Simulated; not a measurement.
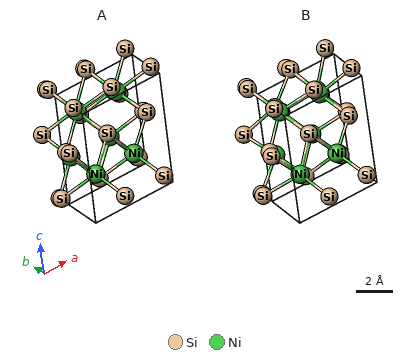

Two geometries of a crystal of Si$_{7}$Ni$_{8}$ (a generated structure, set up in P1) (coarse preliminary run), drawn at one scale. One is the start of a relaxation, the other its converged end. Style: ball-and-stick. Shown: the cell of the calculation, reduced to other axes, slightly off an axis. Lengths and directions refer to the drawn axes.

These are results of an electronic-structure code, DFT PBE, scalar-relativistic, plane waves, PAW, not measurements. (plane-wave cutoff 420 eV; k-point mesh 3 × 3 × 3; occupations gaussian; smearing width 0.1 eV; no spin polarisation; cell and atoms relaxed; force threshold 0.04 eV/Å; at most 50 steps)

Which one is relaxed?

Structure B is the relaxed one. Case: 1 of 8 Si atoms taken out at random. After 9 accepted moves (13 points after the start) the energy has fallen by 27.1 meV per atom. The largest force component goes from 0.65 to 0.019 eV/Å. Pressure: −4.77 GPa at the start and −0.09 GPa at the end. The line search rejected the trial steps at points 7, 9, 11 of the run, counted from 0. The SCF was repeated once at an unchanged geometry on a basis and grid sized afresh for the cell, which shifted the energy by 0.2 meV per atom at most. The largest move relative to the cell is that of a Si atom, 0.25 Å along [−1 −1 1]. Largest moves by element: Si 0.25 Å, Ni 0.23 Å. The volume changes by −4.1 %, with a 6.111 → 6.105 Å (−0.1 %), b 6.491 → 6.451 Å (−0.6 %), c 6.491 → 6.447 Å (−0.7 %), α 60.3° → 56.9°, β 61.9° → 62.2°, γ 61.9° → 61.7°. Near-neighbour distances that change, for instance: Si–Si 3.258 → 2.744 Å, Si–Si 3.306 → 2.932 Å, Si–Si 3.028 → 3.400 Å, Si–Si 3.083 → 2.722 Å. Bond angles that change, for instance: Si–Ni–Si 85.6° → 70.2°, Si–Ni–Si 77.7° → 92.2°, Si–Ni–Si 85.4° → 72.5°. The space group stays P1 (No. 1).

Run time: the PBE cell relaxation behind this (15 atoms in its input) needed 2.3 min on 4 threads of Arm Neoverse V2, with a peak memory of 0.82 GiB. Command: `dft run input.yaml --threads 4 --pin off --max-ram 9216MiB --backend cpu --events-out ev --progress --plain --runs-dir out`. The host was shared, so the time is rough. The program was a development build.
